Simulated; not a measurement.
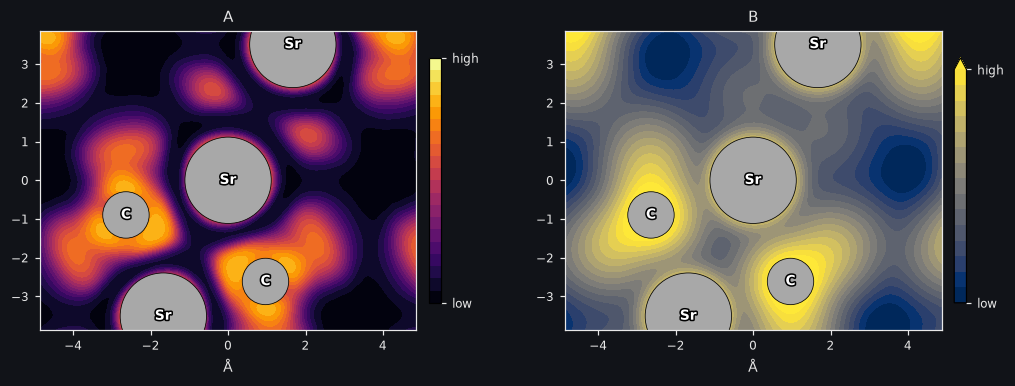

SrC₂: 2 fields on the (111) plane of the conventional cell, with unlabelled colour scales. Grey discs cover the atomic cores.

Space group I4/mmm; started from the random prototype, which need not be the ambient phase.

All numbers below come from DFT PBE, scalar-relativistic, plane waves, PAW.

The panels show electron localisation function and valence pseudo-density in some order. Assign them.

Answer. Panel A: electron localisation function. Panel B: valence pseudo-density. From the grid: Sr–C (2.79 Å): the density is about 0.17 e/Å³ at the midpoint; the ELF is about 0.10 at the midpoint: no shared electron pair shows on this line.

Timing: the PBE cell relaxation behind this (6 atoms in its input) took 62 s of wall time on one thread of Intel Xeon 6975P-C (Granite Rapids), with a peak memory of 0.53 GiB. The host was shared with other jobs. The program was a development build.
